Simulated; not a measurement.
# InP: geometry relaxation

InP (2 atoms in the cell), computed with DFT PBEsol, scalar-relativistic, plane waves, PAW, no spin polarisation.

The structure was built on a prototype by a generator; it need not be a known phase.

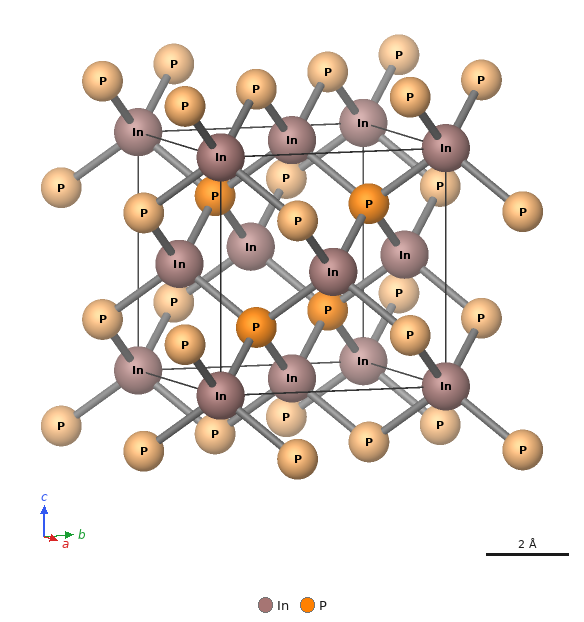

**Figure 1.** The structure as given in the input (ball-and-stick view of the cell 4 times as large as that of the calculation, set on its symmetry axes, seen slightly off an axis; neighbours outside the cell are drawn fainter). Near neighbours in the crystal (not all of them lie inside the picture): In has 4 P at 2.54 Å; P has 4 In at 2.54 Å.

**Summary**

| quantity | value |
| --- | --- |
| outcome | converged |
| space group (tolerance 0.01 Å) | F-43m (216) |
| electrons treated | 18 |
| free energy | −6265.8650 eV |
| Fermi energy | 7.068 eV |
| gap on the k-point mesh | 0.57 eV |
| pressure | 0.00 GPa |
| final volume | 50.78 Å³ |
| largest force (length of the vector) at the end | under 0.001 eV/Å |
| final cell | a = 4.157 Å, b = 4.157 Å, c = 4.157 Å, α = 60.00°, β = 60.00°, γ = 60.00° |
| hardware | 1 thread of Intel Xeon (Granite Rapids), 192 GiB of memory available, shared host |
| wall time | 7.8 s |
| peak memory | 0.36 GiB |

**Input file**
```yaml
crystal:
  lattice:
    - [0.0, 2.9305, 2.9305]
    - [2.9305, 0.0, 2.9305]
    - [2.9305, 2.9305, 0.0]
  atoms:
    - { symbol: In, position: [0.0, 0.0, 0.0] }
    - { symbol: P, position: [0.25, 0.25, 0.25] }
basis:
  ecutwfc: 420
kpoints:
  mp_grid: { grid: [8, 8, 8] }
hamiltonian:
  xc: pbesol
scf:
  occupations: { method: gaussian, width: 0.02 }
output:
  forces: true
  stress: true
  eigenvalues: true
  write_density: true
  write_potential: true
  elf: true
  volumetric_format: npy
relax:
  adjacent_minimum: "off"
  f_tol: 0.005
  max_steps: 80
  cell: { stress_tol: 0.05 }
```

Launched with:
```bash
dft run input.yaml --threads 1 --pin off --max-ram 2560MiB --backend cpu --events-out ev --progress --plain --runs-dir out
```

**Output**
```
Engine: dft, x86_64-unknown-linux-gnu
Pseudopotentials: kind: paw
Pseudopotential: In, paw, valence charge 13, recommended cutoff 420 eV (normal), In.paw
Pseudopotential: P, paw, valence charge 5, recommended cutoff 420 eV (normal), P.paw
Functional definition: PBEsol
  exchange = pbesol_x
  correlation = pbesol_c
Crystal: 2 atoms, lattice volume = 50.333 Å³
Basis set: ecut = 420 eV, 941 PW (Γ), exchange–correlation on 60×60×60 points (8 copies of the dense FFT grid, shifted against one another)
Bands: 13, of which v1, the nominal top of the filled ones, is band 9 counted from 1 (8 counted from 0)
Symmetry: 24 space group operations
Space group: F-43m (ITA 216), of the structure as read, at distance tolerance 3.7e-5 Å
k-points: 29 of 512 (time reversal used)
Non-local potential: In, projectors of the file, l = 0: 2, l = 1: 2, l = 2: 2, l = 3: 2
Non-local potential: P, projectors of the file, l = 0: 2, l = 1: 2, l = 2: 2
PAW form: soft (Blöchl's): semilocal exchange-correlation on the pseudo side does not see the compensation charge
PAW frozen core: In, regenerated for the run's functional, and the local potential with it (the file was generated under x = pbe(κ = 0.804, μ = 0.2195149727645171), c = pbe(β = 0.06672455060314922))
PAW frozen core: P, regenerated for the run's functional, and the local potential with it (the file was generated under x = pbe(κ = 0.804, μ = 0.2195149727645171), c = pbe(β = 0.06672455060314922))
PAW one-centre angular grid: In, 590 points (default); XC on 64 Gauss nodes
PAW one-centre angular grid: P, 110 points (default); XC on 64 Gauss nodes
Initial density: superposition of atomic densities (neutral atoms: chi_scale 0, normalization atom), corrected by the library's trained network
Initial wavefunctions: pseudopotential atomic-orbital guess
Functional: x = pbesol(κ = 0.804, μ = 0.12345679012345678), c = pbesol(β = 0.046)
SCF iter   1: F=—  HF=-6265.873964 eV  |F-HF|=—  |Δ(HF+E_count)|=         —  Δρ=5.36e-3  dr2=2.60e-2  ethr=1.77e-3  ⟨swp⟩=6.6  Hψ=2615  notcnv=0
preconditioner: auto → none  [insulator: Δε(μ)=0.573 eV  Ē_g=14.631 eV  σ=0.020 eV  W_gap=1.00  n_scr=14 (ndim 8)  ℏωp=22.2 eV  f_vac=0.021  D(μ)=0.00/eV (n_scr^D=0)  ε∞_Penn≈3.3]
SCF iter   2: F=—  HF=-6265.864612 eV  |F-HF|=—  |Δ(HF+E_count)|=   9.35e-3  Δρ=1.84e-3  dr2=1.57e-3  ethr=1.44e-4  ⟨swp⟩=3.1  Hψ=873  notcnv=0
SCF iter   3: F=—  HF=-6265.864203 eV  |F-HF|=—  |Δ(HF+E_count)|=   4.08e-4  Δρ=5.08e-4  dr2=1.55e-4  ethr=8.72e-6  ⟨swp⟩=2.0  Hψ=755  notcnv=0
SCF iter   4: F=—  HF=-6265.864219 eV  |F-HF|=—  |Δ(HF+E_count)|=   1.58e-5  Δρ=2.39e-4  dr2=2.90e-5  ethr=8.63e-7  ⟨swp⟩=2.0  Hψ=443  notcnv=0
SCF iter   5: F=—  HF=-6265.864231 eV  |F-HF|=—  |Δ(HF+E_count)|=   1.16e-5  Δρ=4.46e-5  dr2=1.46e-6  ethr=1.61e-7  ⟨swp⟩=2.1  Hψ=459  notcnv=0
SCF iter   6: F=-6265.864231 eV  HF=-6265.864231 eV  |F-HF|=3.53e-9  |Δ(HF+E_count)|=   2.11e-7  Δρ=4.08e-6  dr2=6.88e-9  ethr=5.56e-10  ⟨swp⟩=10.0  Hψ=3069  notcnv=0
SCF 1 converged in 6 iterations: F = -6265.864231 eV  dr2 = 6.88e-9
  greatest PAW one-centre occupation: 0.981 electrons in one spin orbital (limit 2), on the In atom at site 0 (counted from 0), in its partial waves of l = 2
relax step   1: F+E_penalty+E_count = -6265.86423102 eV  Δ(F+E_penalty+E_count) = +0.000e0 eV  max|allowed force component| = 2.591e-16 eV/Å  Δτ_max = 0.0000 Å  P = +0.599 GPa  Ω = 50.333 Å³  (6 SCF iters, dr2 threshold 1.00e-7 eV, accepted)
Crystal: 2 atoms, lattice volume = 50.841 Å³
Basis set: ecut = 420 eV, 965 PW (Γ), exchange–correlation on 60×60×60 points (8 copies of the dense FFT grid, shifted against one another)
Initial density: handed on by an earlier stage of this run
Initial wavefunctions: those handed on with the density
iter 1 solved again at ethr=1.04e-6 eV; its pass at ethr=3.10e-3 eV (dr2=1.87e-4 eV) is discarded
SCF iter   1: F=—  HF=-6265.864967 eV  |F-HF|=—  |Δ(HF+E_count)|=         —  Δρ=4.50e-4  dr2=1.95e-4  ethr=1.04e-6  ⟨swp⟩=2.8  Hψ=2837  notcnv=0
preconditioner: auto → none  [insulator: Δε(μ)=0.559 eV  Ē_g=14.605 eV  σ=0.020 eV  W_gap=1.00  n_scr=14 (ndim 8)  ℏωp=22.1 eV  f_vac=0.011  D(μ)=0.00/eV (n_scr^D=0)  ε∞_Penn≈3.3]
SCF iter   2: F=—  HF=-6265.864918 eV  |F-HF|=—  |Δ(HF+E_count)|=   4.98e-5  Δρ=1.66e-4  dr2=1.46e-5  ethr=1.04e-6  ⟨swp⟩=2.0  Hψ=490  notcnv=0
SCF iter   3: F=—  HF=-6265.864917 eV  |F-HF|=—  |Δ(HF+E_count)|=   1.14e-6  Δρ=7.04e-5  dr2=2.42e-6  ethr=8.12e-8  ⟨swp⟩=3.0  Hψ=669  notcnv=0
SCF iter   4: F=—  HF=-6265.864917 eV  |F-HF|=—  |Δ(HF+E_count)|=   6.84e-7  Δρ=3.31e-5  dr2=5.41e-7  ethr=1.34e-8  ⟨swp⟩=2.3  Hψ=643  notcnv=0
SCF iter   5: F=-6265.864917 eV  HF=-6265.864917 eV  |F-HF|=8.99e-9  |Δ(HF+E_count)|=   6.42e-8  Δρ=6.90e-6  dr2=2.30e-8  ethr=1.11e-9  ⟨swp⟩=10.6  Hψ=2890  notcnv=0
SCF 2 converged in 5 iterations: F = -6265.864917 eV  dr2 = 2.30e-8
relax step   2: F+E_penalty+E_count = -6265.86491729 eV  Δ(F+E_penalty+E_count) = -6.863e-4 eV  max|allowed force component| = 7.864e-17 eV/Å  Δτ_max = 0.0000 Å  P = -0.086 GPa  Ω = 50.841 Å³  energy of the carried Pulay correction = -1.177e-4 eV  (5 SCF iters, dr2 threshold 2.00e-7 eV, accepted)
Crystal: 2 atoms, lattice volume = 50.777 Å³
iter 1 solved again at ethr=1.48e-8 eV; its pass at ethr=3.10e-3 eV (dr2=2.67e-6 eV) is discarded
SCF iter   1: F=—  HF=-6265.864950 eV  |F-HF|=—  |Δ(HF+E_count)|=         —  Δρ=5.31e-5  dr2=2.78e-6  ethr=1.48e-8  ⟨swp⟩=2.9  Hψ=2709  notcnv=0
preconditioner: auto → none  [insulator: Δε(μ)=0.570 eV  Ē_g=14.607 eV  σ=0.020 eV  W_gap=1.00  n_scr=14 (ndim 8)  ℏωp=22.1 eV  f_vac=0.010  D(μ)=0.00/eV (n_scr^D=0)  ε∞_Penn≈3.3]
SCF iter   2: F=—  HF=-6265.864949 eV  |F-HF|=—  |Δ(HF+E_count)|=   1.25e-7  Δρ=1.82e-5  dr2=1.87e-7  ethr=1.48e-8  ⟨swp⟩=2.0  Hψ=486  notcnv=0
SCF iter   3: F=—  HF=-6265.864949 eV  |F-HF|=—  |Δ(HF+E_count)|=   3.50e-8  Δρ=7.49e-6  dr2=2.59e-8  ethr=1.02e-10  ⟨swp⟩=10.3  Hψ=2745  notcnv=0
SCF iter   4: F=-6265.864949 eV  HF=-6265.864949 eV  |F-HF|=1.77e-10  |Δ(HF+E_count)|=   3.60e-9  Δρ=2.41e-6  dr2=2.57e-9  ethr=1.02e-10  ⟨swp⟩=7.8  Hψ=1945  notcnv=0
SCF 3 converged in 4 iterations: F = -6265.864949 eV  dr2 = 2.57e-9
relax step   3: F+E_penalty+E_count = -6265.86494943 eV  Δ(F+E_penalty+E_count) = -3.213e-5 eV  max|allowed force component| = 8.789e-17 eV/Å  Δτ_max = 0.0000 Å  P = -0.001 GPa  Ω = 50.777 Å³  energy of the carried Pulay correction = -1.029e-4 eV  (4 SCF iters, dr2 threshold 1.83e-8 eV, accepted)
Initial wavefunctions: pseudopotential atomic-orbital guess (no wavefunctions were taken with the density)
iter 1 solved again at ethr=1.40e-6 eV; its pass at ethr=3.10e-3 eV (dr2=2.53e-4 eV) is discarded
SCF iter   1: F=—  HF=-6265.865048 eV  |F-HF|=—  |Δ(HF+E_count)|=         —  Δρ=1.34e-5  dr2=1.88e-8  ethr=1.40e-6  ⟨swp⟩=3.3  Hψ=3563  notcnv=0
eigensolver tolerance schedule: the retry pair's looser diagonalisation over-reported the residual by 13455.70 of it (diagonalisation noise at an unbounded share of the residual, at the tolerance the schedule requests for it); recorded, not acted on — ethr = c·dr2/N_el stays at c = 1.0e-1
preconditioner: auto → none  [insulator: Δε(μ)=0.569 eV  Ē_g=14.607 eV  σ=0.020 eV  W_gap=1.00  n_scr=14 (ndim 8)  ℏωp=22.1 eV  f_vac=0.010  D(μ)=0.00/eV (n_scr^D=0)  ε∞_Penn≈3.3]
SCF iter   2: F=—  HF=-6265.865048 eV  |F-HF|=—  |Δ(HF+E_count)|=   4.18e-7  Δρ=5.78e-6  dr2=6.31e-9  ethr=1.04e-10  ⟨swp⟩=3.5  Hψ=897  notcnv=0
SCF iter   3: F=—  HF=-6265.865048 eV  |F-HF|=—  |Δ(HF+E_count)|=   5.01e-9  Δρ=2.64e-6  dr2=6.26e-10  ethr=3.51e-11  ⟨swp⟩=2.2  Hψ=611  notcnv=0
SCF iter   4: F=—  HF=-6265.865048 eV  |F-HF|=—  |Δ(HF+E_count)|=   2.10e-9  Δρ=5.28e-7  dr2=6.39e-11  ethr=3.48e-12  ⟨swp⟩=2.0  Hψ=509  notcnv=0
SCF iter   5: F=-6265.865048 eV  HF=-6265.865048 eV  |F-HF|=6.37e-12  |Δ(HF+E_count)|=  3.73e-11  Δρ=1.82e-7  dr2=6.46e-12  ethr=1.00e-12  ⟨swp⟩=7.5  Hψ=2027  notcnv=0
SCF 4 converged in 5 iterations: F = -6265.865048 eV  dr2 = 6.46e-12
relax step   4: F+E_penalty+E_count = -6265.86504797 eV  Δ(F+E_penalty+E_count) = -9.855e-5 eV  max|allowed force component| = 8.789e-17 eV/Å  Δτ_max = 0.0000 Å  P = -0.000 GPa  Ω = 50.777 Å³  stress off target by 4.89e-4 GPa  SCF on the basis re-selected at this cell (its energy is not comparable with the rows above)  (5 SCF iters)
```

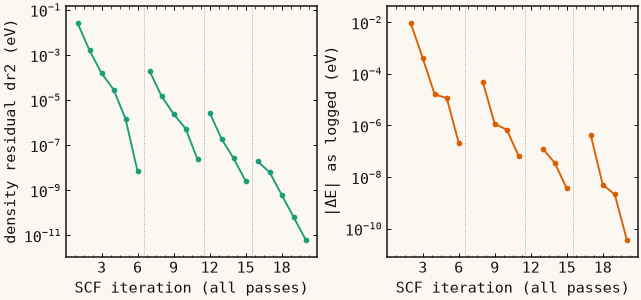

**Figure 2.** Convergence of the self-consistent field: density residual dr2 and size of the energy change against the SCF iteration. The dotted lines part the SCF passes of the relaxation: geometry steps, rejected trials and re-solves on a re-selected basis. The passes take 6, 5, 4 and 5 iterations.

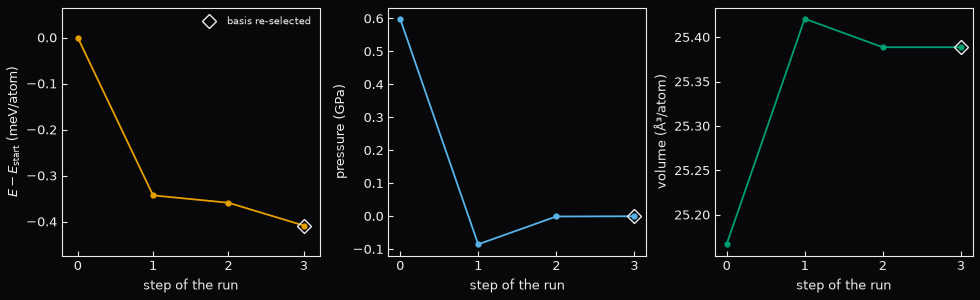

**Figure 3.** Progress of the relaxation, step by step (the first geometry is step 0 here and step 1 in the log). The atoms keep their places relative to the cell (all moves are under 0.005 Å). The energy falls by 0.4 meV per atom in 2 geometry steps. All forces vanish by symmetry, so only the cell relaxes. The pressure goes from 0.60 to 0.00 GPa. A last SCF at the same geometry on a re-selected plane-wave basis shifts the energy by next to nothing (0.0 meV per atom).

```
basis re-selected at this cell: Δ(F+E_penalty+E_count) = -9.855e-5 eV, ΔP = +0.001 GPa vs the last step (what re-selecting the basis moved, of the pressure what is left beyond the Pulay correction that the steps carried, after the strain that the cell walked since its last selection, with what the two solves' SCF thresholds leave and, on support functions, any second-order correction that the steps lacked; it is no measure of the basis error at this ecutwfc). This SCF's stress stands 4.89e-4 GPa from its target on what of the cell is left free (relax.cell.stress_tol is 5.00e-2 GPa) and its largest allowed force component is 8.79e-17 eV/Å (relax.f_tol is 5.00e-3 eV/Å): within both
SCF converged after 5 iterations
Free energy (F): -6265.865048 eV
Harris-Foulkes:  -6265.865048 eV  (|F-HF|=6.37e-12)
Internal energy: -6265.865048 eV  (E = F + TS)
E sigma→0 (E₀):  -6265.865048 eV
Fermi energy:    7.067861 eV
--- Per-component energies (eV) ---
  E_band       = -55.521297
  E_kinetic    = 313.366655
  E_local      = -1404.334153  (includes V_loc(G=0)·N_el)
  E_nonlocal   = 402.765699
  E_hartree    = 552.269231
  E_xc         = -274.037561
  E_vxc        = -160.069649  (∫ρ·V_xc dr)
  E_paw        = -4639.036820  (= ΣΔE_a)
  E_vpaw       = -311.788436  (= ΣTr[D̂ρ^β])
  E_aug_tail   = 0.000029  (compensation charges beyond the density's cutoff)
  E_ewald      = -1217.140127
  E_core_change = 0.281999  (= ΣΔE_core)
  E_smearing   = -0.000000  (= −TS)
  E_closure    = -0.000000  (closes the sum)
  Σ components = -6265.865048   (vs F -6265.865048, Δ=0.00e0)
--- Forces (eV/Å), atoms counted from 1 ---
  atom   1  In     0.00000000    -0.00000000    -0.00000000
  atom   2  P     -0.00000000     0.00000000     0.00000000
  max |Σ_I F_I| component: 5.55e-17 eV/Å
--- Stress (GPa, compression-positive) ---
       -0.000489      -0.000000       0.000000
       -0.000000      -0.000489       0.000000
        0.000000       0.000000      -0.000489
  P = ⅓ Tr σ = -0.0005 GPa (-0.005 kbar)
--- Band table (eV; the first three rows and the last of 29) ---
  k-point 0: bands = ["-7.3593", "-7.3593", "-7.3593", "-7.2083", "-7.2083", "-4.7023", "6.7829", "6.7829", "6.7829", "7.3520", "10.7944", "10.7944", "10.7944"]
  k-point 1: bands = ["-7.3779", "-7.3519", "-7.3519", "-7.2082", "-7.2082", "-4.5248", "5.2081", "6.5961", "6.5961", "8.3294", "10.9304", "11.0718", "11.0718"]
  k-point 2: bands = ["-7.4205", "-7.3363", "-7.3363", "-7.2058", "-7.2058", "-4.0286", "3.3148", "6.2246", "6.2246", "8.4636", "11.4940", "11.4940", "11.9821"]
  k-point 28: bands = ["-7.5084", "-7.3005", "-7.2645", "-7.2291", "-7.1936", "-2.2505", "1.1595", "3.8194", "3.8582", "10.9762", "11.0867", "12.2322", "12.8561"]
--- Relaxed structure (3 steps of the walk, 3 accepted, 1 SCFs on fresh bases) ---
  F+E_penalty+E_count = -6265.86504797 eV   max|allowed force component| = 8.789e-17 eV/Å   (the final SCF, on the basis selected at the relaxed cell)
  cell:  # Å, volume = 50.7772 Å³
    - [7.961518801399355e-35, 2.9390910332968407, 2.9390910332968407]
    - [2.9390910332968407, 8.104826139824548e-33, 2.9390910332968407]
    - [2.9390910332968407, 2.9390910332968407, 7.044351835478152e-33]
  atoms:
    - { symbol: In, position: [-1.8750789532775408e-33, 1.6861334289604173e-33, 1.9941967838252924e-33] }
    - { symbol: P, position: [0.25, 0.25, 0.25] }
```

**Trajectory as extended XYZ (Å, eV, eV/Å), 4 frames, from step=1 to step=4**
```
2
Lattice="0.0000 2.9305 2.9305 2.9305 0.0000 2.9305 2.9305 2.9305 0.0000" Properties=species:S:1:pos:R:3:forces:R:3 step=1 energy=-6265.86423 pressure_GPa=0.60
In    0.0000    0.0000    0.0000    0.0000   0.0000   0.0000
P     1.4652    1.4652    1.4652    0.0000   0.0000   0.0000
2
Lattice="0.0000 2.9403 2.9403 2.9403 0.0000 2.9403 2.9403 2.9403 0.0000" Properties=species:S:1:pos:R:3:forces:R:3 step=2 energy=-6265.86492 pressure_GPa=-0.09
In    0.0000    0.0000    0.0000    0.0000   0.0000   0.0000
P     1.4702    1.4702    1.4702    0.0000   0.0000   0.0000
2
Lattice="0.0000 2.9391 2.9391 2.9391 0.0000 2.9391 2.9391 2.9391 0.0000" Properties=species:S:1:pos:R:3:forces:R:3 step=3 energy=-6265.86495 pressure_GPa=-0.00
In    0.0000    0.0000    0.0000    0.0000   0.0000   0.0000
P     1.4695    1.4695    1.4695    0.0000   0.0000   0.0000
2
Lattice="0.0000 2.9391 2.9391 2.9391 0.0000 2.9391 2.9391 2.9391 0.0000" Properties=species:S:1:pos:R:3:forces:R:3 step=4 energy=-6265.86505 pressure_GPa=-0.00
In    0.0000    0.0000    0.0000    0.0000   0.0000   0.0000
P     1.4695    1.4695    1.4695    0.0000   0.0000   0.0000
```

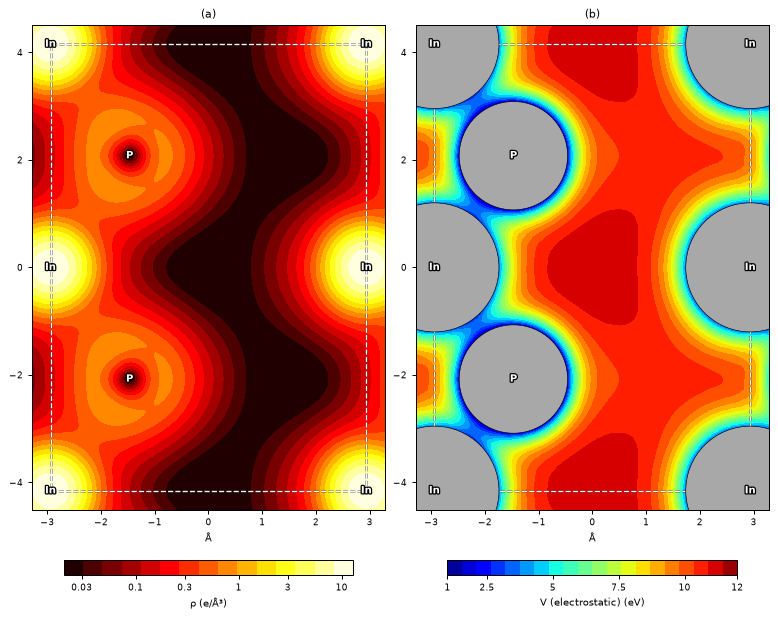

**Figure 4.** (a) valence pseudo-density; (b) electrostatic potential (local pseudopotential plus Hartree) felt by an electron on the (011) plane of the conventional cell. Grey discs, where drawn, cover atomic cores. The plane passes through In and P nuclei. In–P (2.55 Å): ρ is about 0.45 e/Å³ halfway. Away from the nuclei the density in this plane falls to 0.01 e/Å³ at its lowest. Outside the cores the potential energy rises away from the atoms and is highest about 2.5 Å from the nearest atoms; outside the discs it spans about 10 eV, and its zero is arbitrary. In a PAW calculation such maps are meaningful between the atoms, not at the nuclei.

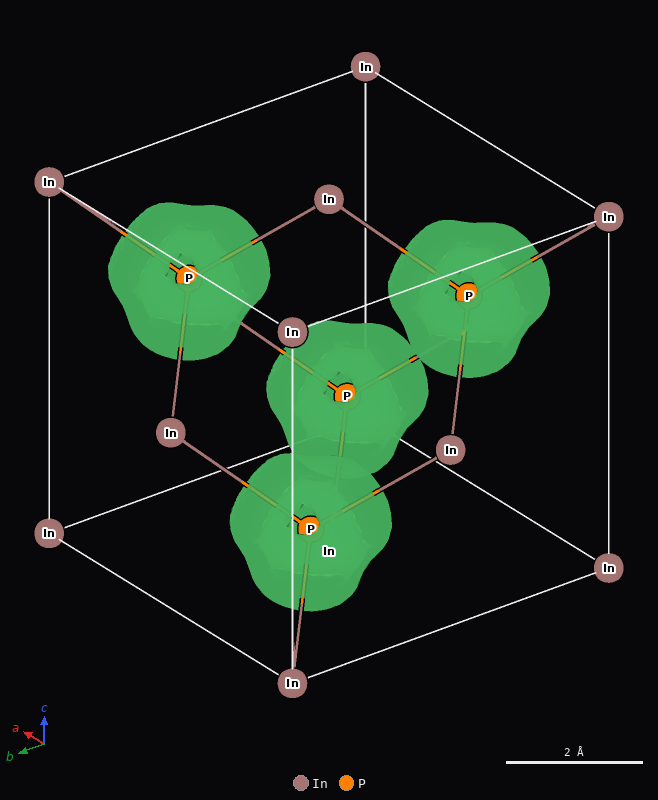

**Figure 5.** Isosurface of the electron localisation function at 0.75 (green), seen at an oblique angle. Only the valence region is drawn (cores and ρ < 0.01 e/Å³ removed). Sticks mark near contacts. The outline is the cell set on symmetry axes. Along the contacts the grid gives the following. In–P (2.55 Å): the ELF is about 0.55 at the midpoint.
